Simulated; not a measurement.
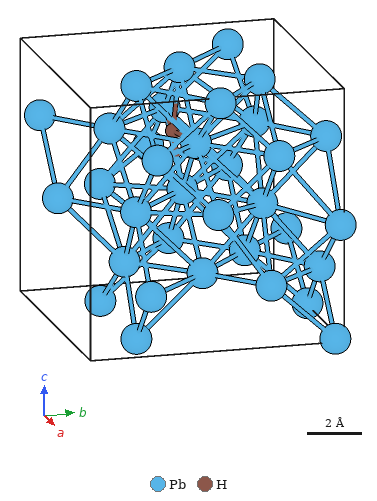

Starting frame of a dynamics run of Pb with an interstitial H (33 atoms in the cell). The picture is a ball-and-stick view of the simulation cell, seen slightly off an axis. Bonds to atoms that aren't drawn are left out.

All numbers below come from an electronic-structure code, DFT PBE-D3(BJ), scalar-relativistic, plane waves, PAW.

Input file:
```yaml
accuracy: low
crystal:
  lattice:
    - [9.9, 0.0, 0.0]
    - [0.0, 9.9, 0.0]
    - [0.0, 0.0, 9.9]
  atoms:
    - { symbol: Pb, position: [0.4976152, -0.00538121, 0.01340875] }
    - { symbol: Pb, position: [0.74828005, 0.25052978, -0.00171995] }
    - { symbol: Pb, position: [0.75875028, -0.02964627, 0.23305284] }
    - { symbol: Pb, position: [-0.01694716, -0.02964627, 0.00875028] }
    - { symbol: Pb, position: [0.25366102, 0.24525515, 0.01234431] }
    - { symbol: Pb, position: [0.50002032, 0.48937115, -0.0144336] }
    - { symbol: Pb, position: [0.73344044, 0.74088363, -0.01655956] }
    - { symbol: Pb, position: [0.20576725, -0.00754373, 0.22868962] }
    - { symbol: Pb, position: [0.51825336, 0.26764041, 0.23855559] }
    - { symbol: Pb, position: [0.72349366, 0.51828875, 0.23065233] }
    - { symbol: Pb, position: [0.5163123, 0.00534533, 0.50895815] }
    - { symbol: Pb, position: [0.76234431, 0.24525515, 0.50366102] }
    - { symbol: Pb, position: [0.76340875, -0.00538121, 0.7476152] }
    - { symbol: Pb, position: [-0.01934767, 0.51828875, -0.02650634] }
    - { symbol: Pb, position: [0.24265464, 0.75076682, -0.0146312] }
    - { symbol: Pb, position: [-0.02140594, 0.24477453, 0.22859406] }
    - { symbol: Pb, position: [0.28809871, 0.50422841, 0.25031976] }
    - { symbol: Pb, position: [0.50086904, 0.74676953, 0.24252831] }
    - { symbol: Pb, position: [-0.02131038, -0.00754373, 0.45576725] }
    - { symbol: Pb, position: [0.21298675, 0.25466054, 0.46298675] }
    - { symbol: Pb, position: [0.50921304, 0.4980613, 0.5057408] }
    - { symbol: Pb, position: [0.7353688, 0.75076682, 0.49265464] }
    - { symbol: Pb, position: [0.25895815, 0.00534533, 0.7663123] }
    - { symbol: Pb, position: [0.52082486, 0.20707297, 0.77082486] }
    - { symbol: Pb, position: [0.7355664, 0.48937115, 0.75002032] }
    - { symbol: Pb, position: [-0.0107019, 0.71634592, 0.2392981] }
    - { symbol: Pb, position: [0.00031976, 0.50422841, 0.53809871] }
    - { symbol: Pb, position: [0.26478029, 0.7414445, 0.51478029] }
    - { symbol: Pb, position: [-0.01144441, 0.26764041, 0.76825336] }
    - { symbol: Pb, position: [0.2557408, 0.4980613, 0.75921304] }
    - { symbol: Pb, position: [0.49799002, 0.78508786, 0.74799002] }
    - { symbol: Pb, position: [-0.00747169, 0.74676953, 0.75086904] }
    - { symbol: H, position: [0.48052225, 0.46885309, 0.73052225] }
basis:
  ecutwfc: 420.0
kpoints:
  mp_grid: { grid: [1, 1, 1] }
hamiltonian:
  xc: pbe
  dispersion: d3bj
scf:
  occupations: { method: fermi_dirac, width: 0.15 }
  lower_state_search: "off"
md:
  timestep: 0.5
  n_steps: 270
  ensemble: nvt_langevin
  temperature: 1500.0
  initial_velocities: maxwell_boltzmann
  seed: 624290
  friction: 0.005
```

Launched with:
```bash
dft run input.yaml --threads 4 --pin off --max-ram 10240MiB --backend cpu --events-out ev --progress --plain --runs-dir out
```

### What does the trajectory do?

The mean temperature in the second half is 1201 K (standard deviation 127 K). The potential energy still changes at the end, so equilibrium isn't shown. The potential energy in the second half lies on average 85.9 meV per atom above the first frame. In the second half of the run the atoms are, in the root-mean-square, this far from where they began (common drift taken out): H 0.73 Å, Pb 0.36 Å. The run lasts only 135 fs, too short to tell vibration from diffusion.

Along the run (each row but the first and the last is the mean over the interval that it begins):

```tsv
time (fs)	potential energy (meV/atom)	T (K)
0.0	0.0	1455
16.5	10.8	1447
33.0	24.8	1268
49.5	43.0	1261
66.0	60.2	1313
82.5	76.5	1316
99.0	94.2	1174
115.5	103.1	1051
132.0	113.1	982
```

The paths of the atoms:

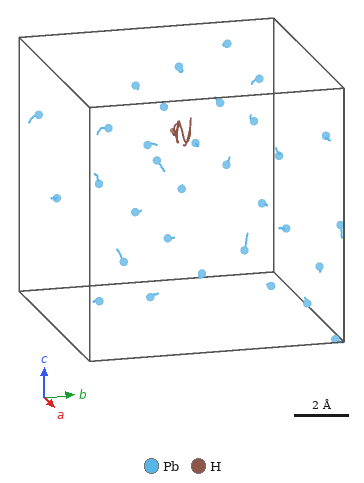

Limits of the set-up: the program's low-accuracy preset was used.

Cost: 23 min on 4 threads of AMD EPYC 7R13 Processor (Zen 3), with other jobs on the host, peak memory 1.4 GiB.
